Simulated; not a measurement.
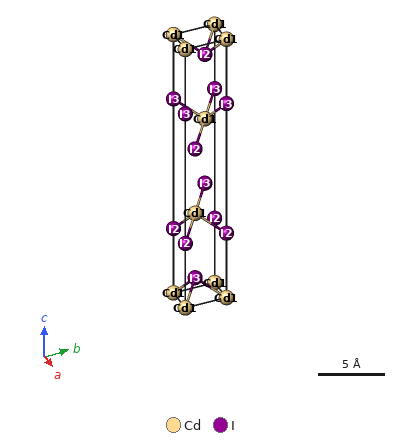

Figure 1. The structure of the first run (ball-and-stick view of the cell 3 times as large as that of the calculation, set on its symmetry axes, seen slightly off an axis; atoms are numbered from 1 in the order of the input).

## Two runs on CdI$_{2}$

System: CdI$_{2}$ (R-3m, 3 atoms in the cell).
Method of the first run: DFT, r2SCAN+rVV10, plane waves, PAW, no spin polarisation.

The structure was built on a prototype by a generator. The geometry comes from this level: pbe-d3bj. Text and figures count atoms from 1; the logs count them from 0 in places.

## Input, the first run
```yaml
crystal:
  lattice:
    - [2.1235578232, 1.2260366808, 6.8428634924]
    - [-2.1235578232, 1.2260366808, 6.8428634924]
    - [0.0, -2.4520733617, 6.8428634924]
  atoms:
    - { symbol: Cd, position: [0.0, 0.0, 0.0] }
    - { symbol: I, position: [0.2492026344, 0.2492026344, 0.2492026344] }
    - { symbol: I, position: [0.7507973656, 0.7507973656, 0.7507973656] }
kpoints:
  mp_grid: { grid: [6, 6, 6] }
hamiltonian:
  xc: r2scan
  dispersion: rvv10
scf:
  occupations: { method: fermi_dirac, width: 0.02 }
relax:
  f_tol: 0.005
  cell: {}
```

Launched with:
```bash
dft run input.yaml --threads 2 --pin off --max-ram 2211MiB --backend cpu --events-out ev --progress --plain --runs-dir out
```

Hardware: 2 threads of Intel Xeon @ 2.70GHz, 189 GiB of memory available, shared host.

## Output, shortened to warnings, some set-up lines, iterations and results (the first run)
```
Basis set: ecut = 500 eV, 2725 PW (Γ), FFT grids on a1−a3, a2−a3, a3, exchange–correlation on 144×144×240 points (64 copies of the dense FFT grid, shifted against one another)
Symmetry: 12 space group operations
k-points: 32 of 216
Initial density: superposition of atomic densities (neutral atoms: chi_scale 0, normalization atom), corrected by the library's trained network
[...]
SCF iter   1: F=—  HF=-23320.337728 eV  |F-HF|=—  |Δ(HF+E_count)|=         —  Δρ=4.15e-3  dr2=1.52e-2  dr2_τ=1.49e-2  ethr=1.77e-3  ⟨swp⟩=7.8  Hψ=4899  notcnv=0
SCF iter   2: F=—  HF=-23320.348143 eV  |F-HF|=—  |Δ(HF+E_count)|=   1.04e-2  Δρ=2.25e-3  dr2=3.70e-3  dr2_τ=4.92e-4  ethr=2.81e-5  ⟨swp⟩=4.0  Hψ=2457  notcnv=0  defer=41
SCF iter   3: F=—  HF=-23320.349597 eV  |F-HF|=—  |Δ(HF+E_count)|=   1.45e-3  Δρ=4.56e-4  dr2=2.95e-4  dr2_τ=1.04e-5  ethr=6.85e-6  ⟨swp⟩=3.0  Hψ=1875  notcnv=0  defer=9
SCF iter   4: F=—  HF=-23320.349654 eV  |F-HF|=—  |Δ(HF+E_count)|=   5.71e-5  Δρ=1.06e-4  dr2=1.34e-5  dr2_τ=7.84e-7  ethr=5.46e-7  ⟨swp⟩=2.0  Hψ=1426  notcnv=0  defer=9
SCF iter   5: F=—  HF=-23320.349672 eV  |F-HF|=—  |Δ(HF+E_count)|=   1.75e-5  Δρ=3.88e-5  dr2=1.64e-6  dr2_τ=6.78e-8  ethr=2.48e-8  ⟨swp⟩=2.0  Hψ=1751  notcnv=0  defer=9
[... 33 lines ...]
SCF iter   3: F=—  HF=-23320.351218 eV  |F-HF|=—  |Δ(HF+E_count)|=   1.04e-6  Δρ=9.67e-7  dr2=8.78e-10  dr2_τ=1.65e-10  ethr=2.60e-11  ⟨swp⟩=2.0  Hψ=1888  notcnv=0
SCF iter   4: F=—  HF=-23320.351218 eV  |F-HF|=—  |Δ(HF+E_count)|=   1.10e-9  Δρ=3.12e-7  dr2=8.09e-11  dr2_τ=1.69e-11  ethr=1.63e-12  ⟨swp⟩=2.2  Hψ=1858  notcnv=0
SCF iter   5: F=-23320.351218 eV  HF=-23320.351218 eV  |F-HF|=2.91e-11  |Δ(HF+E_count)|=  8.00e-11  Δρ=1.17e-7  dr2=9.60e-12  dr2_τ=3.36e-12  ethr=1.00e-12  ⟨swp⟩=6.8  …
SCF 5 converged in 5 iterations: F = -23320.351218 eV  dr2 = 9.60e-12
relax step   5: F+E_penalty+E_count = -23320.35121848 eV  Δ(F+E_penalty+E_count) = -2.521e-4 eV  max|allowed force component| = 2.993e-3 eV/Å  Δτ_max = 0.0000 Å  P = +0.005 …
basis re-selected at this cell: Δ(F+E_penalty+E_count) = -2.521e-4 eV, ΔP = +0.002 GPa vs the last step (what re-selecting the basis moved, of the pressure what is left beyond the Pulay correction that the steps carried, after the strain that the cell walked since its last selection, with what the …
SCF converged after 5 iterations
Free energy (F): -23320.351218 eV
Harris-Foulkes:  -23320.351218 eV  (|F-HF|=2.91e-11)
Internal energy: -23320.351218 eV  (E = F + TS)
E sigma→0 (E₀):  -23320.351218 eV
Fermi energy:    7.067980 eV
--- Per-component energies (eV) ---
  E_band       = -1318.081980
  E_kinetic    = 881.962701
  E_local      = -8414.885410  (includes V_loc(G=0)·N_el)
  E_nonlocal   = -145.782969
  E_hartree    = 4133.668850
  E_xc         = -403.304552
  E_vxc        = -522.221055  (∫ρ·V_xc dr)
  E_paw        = -13784.422209  (= ΣΔE_a)
  E_vpaw       = -1417.743108  (= ΣTr[D̂ρ^β])
  E_aug_tail   = -0.000095  (compensation charges beyond the density's cutoff)
  E_vtau       = 33.250249  (kinetic-family band-sum trace: ∫τ·v_τ [+ j·A + Jᵃ·Aᵃ] dr)
  E_ewald      = -5587.168870
  E_core_change = -0.418665  (= ΣΔE_core)
  E_smearing   = -0.000000  (= −TS)
  E_closure    = 0.000000  (closes the sum)
  Σ components = -23320.351218   (vs F -23320.351218, Δ=0.00e0)
--- Forces (eV/Å), atoms counted from 1 ---
  atom   1  Cd     0.00000000     0.00000000     0.00000000
  atom   2  I      0.00000000     0.00000000    -0.00299269
  atom   3  I     -0.00000000    -0.00000000     0.00299269
  max |Σ_I F_I| component: 0.00e0 eV/Å
--- Stress (GPa, compression-positive) ---
       -0.015853       0.000000       0.000000
        0.000000      -0.015853      -0.000000
        0.000000      -0.000000       0.045412
  P = ⅓ Tr σ = 0.0046 GPa (0.046 kbar)
--- Relaxed structure (4 steps of the walk, 3 accepted, 1 SCFs on fresh bases) ---
  F+E_penalty+E_count = -23320.35121848 eV   max|allowed force component| = 2.993e-3 eV/Å   (the final SCF, on the basis selected at the relaxed cell)
  cell:  # Å, volume = 107.8515 Å³
    - [2.125272424175535, 1.2270266061822455, 6.892966256053945]
    - [-2.125272424175535, 1.2270266061822455, 6.892966256053945]
    - [4.44768711689024e-33, -2.4540532124148564, 6.892966256044979]
  atoms:
    - { symbol: Cd, position: [-1.1090993143265963e-19, -1.109099314326596e-19, -1.109099314303445e-19] }
[...]
```

The input of the second run differs as follows (lines with − go, lines with + come):
```diff
-  xc: r2scan
-  dispersion: rvv10
+  xc: pbe
+  dispersion: d4
+output:
+  write_density: true
+  write_potential: true
+  elf: true
+  volumetric_format: npy
```

How does the second run compare with the first run?

The total energies belong to different models, so their difference says nothing on which is more stable or more accurate. The volume per atom goes from 35.95 to 35.53 Å³. The functional changes from r2SCAN to PBE. The SCF takes 18 iterations over all geometry steps against 33. The default cutoff goes from 500 to 420 eV with the change. On the same kind of shared host the second run took about 0.16 times as long.

## Output, shortened to warnings, some set-up lines, iterations and results (the second run)
```
Basis set: ecut = 420 eV, 2063 PW (Γ), FFT grids on a1−a2, a2, −a2+a3, exchange–correlation on 60×100×60 points (8 copies of the dense FFT grid, shifted against one another)
Symmetry: 12 space group operations
k-points: 32 of 216
Initial density: superposition of atomic densities (neutral atoms: chi_scale 0, normalization atom), corrected by the library's trained network
[...]
SCF iter   1: F=—  HF=-23283.054703 eV  |F-HF|=—  |Δ(HF+E_count)|=         —  Δρ=6.29e-4  dr2=5.50e-4  ethr=1.77e-3  ⟨swp⟩=7.7  Hψ=4844  notcnv=0  defer=1
SCF iter   2: F=—  HF=-23283.054949 eV  |F-HF|=—  |Δ(HF+E_count)|=   2.46e-4  Δρ=4.32e-4  dr2=5.11e-4  ethr=1.02e-6  ⟨swp⟩=3.1  Hψ=2597  notcnv=0  defer=40
SCF iter   3: F=—  HF=-23283.054977 eV  |F-HF|=—  |Δ(HF+E_count)|=   2.80e-5  Δρ=1.95e-4  dr2=3.47e-5  ethr=9.47e-7  ⟨swp⟩=2.0  Hψ=1186  notcnv=0  defer=40
SCF iter   4: F=—  HF=-23283.055009 eV  |F-HF|=—  |Δ(HF+E_count)|=   3.18e-5  Δρ=6.35e-5  dr2=7.33e-6  ethr=6.43e-8  ⟨swp⟩=2.0  Hψ=1684  notcnv=0  defer=40
SCF iter   5: F=—  HF=-23283.055017 eV  |F-HF|=—  |Δ(HF+E_count)|=   8.09e-6  Δρ=2.56e-5  dr2=1.87e-6  ethr=1.36e-8  ⟨swp⟩=3.0  Hψ=2136  notcnv=0  defer=40
[... 14 lines ...]
SCF iter   3: F=—  HF=-23283.055078 eV  |F-HF|=—  |Δ(HF+E_count)|=   6.62e-9  Δρ=1.03e-6  dr2=1.57e-9  ethr=1.09e-11  ⟨swp⟩=2.0  Hψ=1265  notcnv=0
SCF iter   4: F=—  HF=-23283.055078 eV  |F-HF|=—  |Δ(HF+E_count)|=   3.00e-9  Δρ=2.74e-7  dr2=1.00e-10  ethr=2.91e-12  ⟨swp⟩=2.0  Hψ=1464  notcnv=0
SCF iter   5: F=-23283.055078 eV  HF=-23283.055078 eV  |F-HF|=1.46e-11  |Δ(HF+E_count)|=  2.55e-10  Δρ=7.66e-8  dr2=1.19e-11  ethr=1.00e-12  ⟨swp⟩=7.8  Hψ=5156  notcnv=0
SCF 3 converged in 5 iterations: F = -23283.055078 eV  dr2 = 1.19e-11
relax step   3: F+E_penalty+E_count = -23283.05507778 eV  Δ(F+E_penalty+E_count) = +4.770e-5 eV  max|allowed force component| = 3.351e-3 eV/Å  Δτ_max = 0.0000 Å  P = -0.004 …
basis re-selected at this cell: Δ(F+E_penalty+E_count) = +4.770e-5 eV, ΔP = +0.000 GPa vs the last step (what re-selecting the basis moved, of the pressure what is left beyond the Pulay correction that the steps carried, after the strain that the cell walked since its last selection, with what the …
SCF converged after 5 iterations
Free energy (F): -23283.055078 eV
Harris-Foulkes:  -23283.055078 eV  (|F-HF|=1.46e-11)
Internal energy: -23283.055078 eV  (E = F + TS)
E sigma→0 (E₀):  -23283.055078 eV
Fermi energy:    7.339808 eV
--- Per-component energies (eV) ---
  E_band       = -1254.029140
  E_kinetic    = 882.218998
  E_local      = -8297.939235  (includes V_loc(G=0)·N_el)
  E_nonlocal   = -147.334929
  E_hartree    = 4080.633869
  E_xc         = -432.204649
  E_vxc        = -477.920103  (∫ρ·V_xc dr)
  E_paw        = -13716.476253  (= ΣΔE_a)
  E_vpaw       = -1374.321521  (= ΣTr[D̂ρ^β])
  E_aug_tail   = 0.000040  (compensation charges beyond the density's cutoff)
  E_ewald      = -5650.880154
  E_disp       = -1.072764  (pairwise vdW)
  E_smearing   = -0.000000  (= −TS)
  E_closure    = 0.000000  (closes the sum)
  Σ components = -23283.055078   (vs F -23283.055078, Δ=0.00e0)
--- Forces (eV/Å), atoms counted from 1 ---
  atom   1  Cd     0.00000000     0.00000000    -0.00000000
  atom   2  I      0.00000000    -0.00000000     0.00335133
  atom   3  I      0.00000000     0.00000000    -0.00335133
  max |Σ_I F_I| component: 5.26e-31 eV/Å
--- Stress (GPa, compression-positive) ---
       -0.001873       0.000000       0.000000
        0.000000      -0.001873       0.000000
        0.000000       0.000000      -0.008073
  P = ⅓ Tr σ = -0.0039 GPa (-0.039 kbar)
--- Relaxed structure (2 steps of the walk, 2 accepted, 1 SCFs on fresh bases) ---
  F+E_penalty+E_count = -23283.05507778 eV   max|allowed force component| = 3.351e-3 eV/Å   (the final SCF, on the basis selected at the relaxed cell)
  cell:  # Å, volume = 106.5829 Å³
    - [2.1211164135503404, 1.2246271323291666, 6.838611790020738]
    - [-2.1211164135503404, 1.2246271323291666, 6.838611790020738]
    - [1.2689123518357386e-33, -2.449254264708302, 6.83861179001179]
  atoms:
    - { symbol: Cd, position: [-3.573592102403673e-32, -3.5757964594853873e-32, 7.14935924409853e-32] }
[...]
```

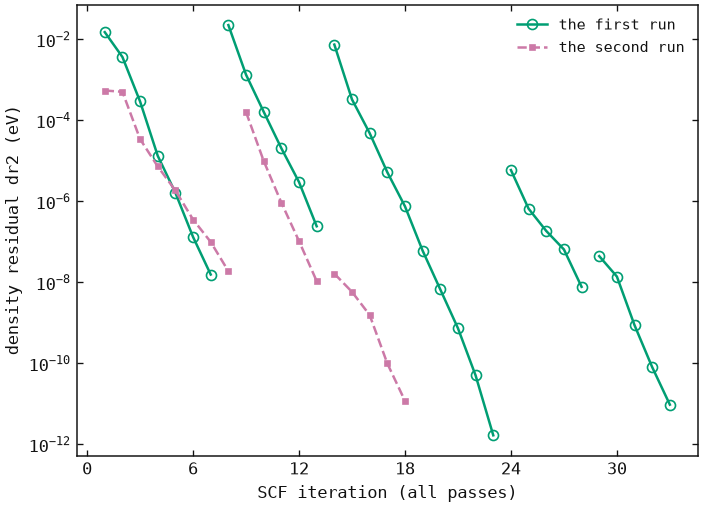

Figure 2. Convergence of the two runs: density residual dr2 against the SCF iteration. A break in a curve parts two SCF passes. The first run takes 33 iterations in all, and the second run takes 18.

## The two runs side by side

| quantity | the first run | the second run |
| --- | --- | --- |
| outcome | converged | converged |
| free energy per atom (eV) | −7773.4504 | −7761.0184 |
| pressure (GPa) | 0.00 | 0.00 |
| volume per atom (Å³) | 35.95 | 35.53 |
| largest force (eV/Å) | 0.003 | 0.003 |
| SCF iterations | 33 | 18 |
| irreducible k-points | 32 | 32 |
| gap on the mesh (eV) | – | 2.00 |
| wall time (shared host) | 73 s | 11 s |
